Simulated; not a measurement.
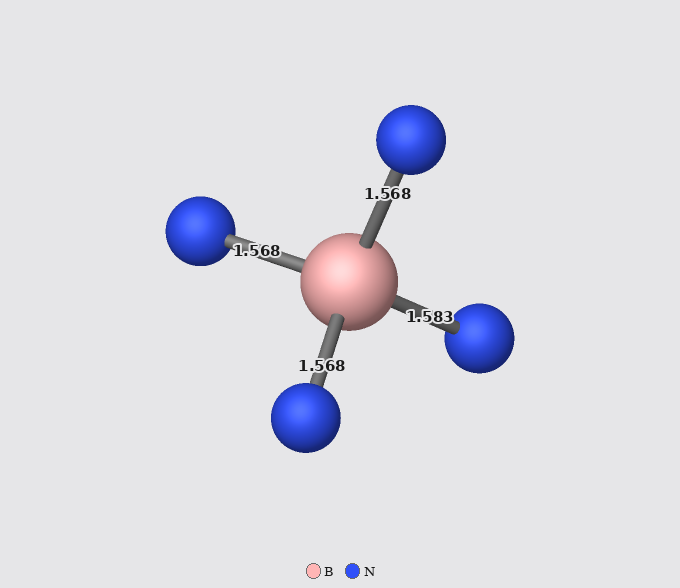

The surroundings of site B2 (at 0.333, 0.667, 0.344) in BN in space group P6_3mc, with bond lengths in Å.

Source of the atomic positions: the end point of a relaxation with the program, DFT PBE, scalar-relativistic, plane waves, PAW; the starting structure was generated, so it need not be a known form of this composition.

```
CELL_PARAMETERS angstrom
2.55856 0.00000 0.00000
-1.27928 2.21577 0.00000
0.00000 0.00000 8.40918
ATOMIC_POSITIONS crystal
B 0.00000 0.00000 0.09337
B 0.00000 0.00000 0.59337
B 0.33333 0.66667 0.34406
B 0.66667 0.33333 0.84406
N 0.00000 0.00000 0.40675
N 0.00000 0.00000 0.90675
N 0.33333 0.66667 0.15582
N 0.66667 0.33333 0.65582
```

Bond valence s = exp((R0 − d)/b), R0 fitted to published crystal structures with b = 0.37 Å; R0 in Å: B3+–N 1.483.

Q: Calculate the bond-valence sum of B2 from the bonds drawn.

A: 3 × 0.795 + 1 × 0.763 = 3.15 v.u., against a formal valence of 3: overbonded (bonds short for this ion) by 0.15.

Q: And over the whole structure?

A:
```csv
site,"x, y, z",formal valence,bond-valence sum,difference
B1,"0.000, 0.000, 0.093",+3,3.40,0.40
B2,"0.333, 0.667, 0.344",+3,3.36,0.36
N1,"0.000, 0.000, 0.407",−3,3.40,0.40
N2,"0.333, 0.667, 0.156",−3,3.36,0.36
```

These sums include all anions within 5 Å. The global instability index (root mean square of the differences over all atoms) is 0.38 v.u.: above 0.2, which by the usual rule of thumb marks a strained structure, or a parameter that doesn't suit the bond. Cells relaxed with PBE tend to have slightly long bonds, which would lower such sums; a cell held at other lengths needn't follow.

Timing: the PBE cell relaxation behind this (8 atoms in its input) took 29 s of wall time on one thread of Arm Neoverse V1, with a peak memory of 0.35 GiB. Launch command: `dft run input.yaml --threads 1 --pin off --max-ram 2560MiB --backend cpu --events-out ev --progress --plain --runs-dir out`. The host was shared, and the program was a development build.
